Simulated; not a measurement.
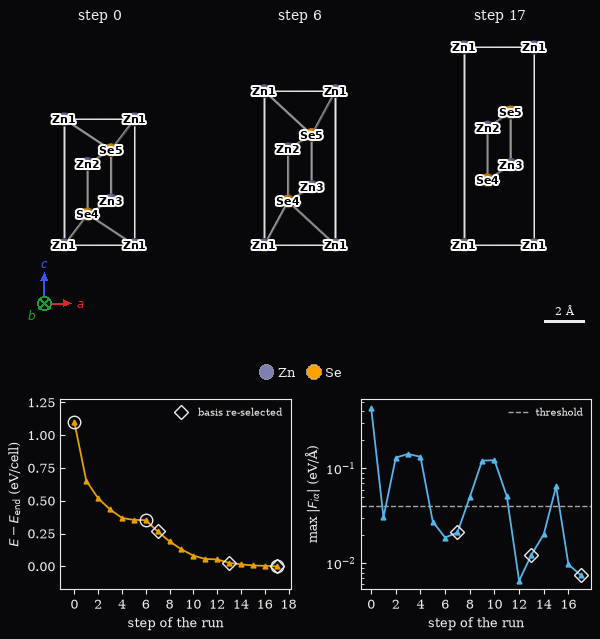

Frames of a relaxation of a crystal of Zn3Se2 (built on the A-type sesquioxide_164 type) (coarse preliminary run), marked on the history of the run. A ball-and-stick model of the cell of the calculation, seen along the b axis.

Case: anti-A-type sesquioxide type (P-3m1, No. 164).

All numbers below come from DFT PBE, scalar-relativistic, plane waves, PAW. Set-up: plane-wave cutoff 420 eV; k-point mesh 6 × 6 × 4; occupations gaussian; smearing width 0.1 eV; no spin polarisation; cell and atoms relaxed; force threshold 0.04 eV/Å; at most 70 steps.

Q: Describe the path.

A: The energy falls by 1.101 eV per cell of the calculation in 14 accepted moves (17 points after the start). Largest force component: 0.44 eV/Å at the start, 0.0075 eV/Å at the end. Pressure: 11.15 GPa at the start and −0.03 GPa at the end. The SCF was repeated 3 times at an unchanged geometry on a basis and grid sized afresh for the cell, which shifted the energy by 86.7 meV per cell of the calculation at most. The largest moves relative to the cell, 0.84 Å, are those of Se4 and Se5. Se4 goes along +c. Largest moves by element: Se 0.84 Å, Zn 0.51 Å. Cell: a = b 4.093 → 4.067 Å (−0.6 %), c 6.368 → 10.008 Å (+57.2 %). Volume +55.2 %. Near-neighbour distances that change, for instance: Zn1–Se4 2.832 → 4.042 Å, Zn2–Se4 2.547 → 2.660 Å, Zn2–Se5 2.465 → 2.470 Å. Near contacts open: Zn1–Se4 (2.83 → 4.04 Å), Zn1–Se5 (2.83 → 4.04 Å). The space group stays P-3m1 (No. 164). Energy changes below include the shifts from bases selected anew. From step 0 to 6: Se atoms move most (0.31 Å), volume +25.7 %, energy −0.748 eV per cell of the calculation. From step 6 to 17: Se atoms move most (0.45 Å), volume +23.4 %, energy −0.353 eV per cell of the calculation.

Time and hardware: the PBE cell relaxation behind this (5 atoms in its input) took 2.2 min on one thread of Intel Xeon Platinum 8375C (Ice Lake), with a peak memory of 0.51 GiB. Launch command: `dft run input.yaml --threads 1 --pin off --max-ram 2560MiB --backend cpu --events-out ev --progress --plain --runs-dir out`. The host was shared with other jobs. The program was a development build.
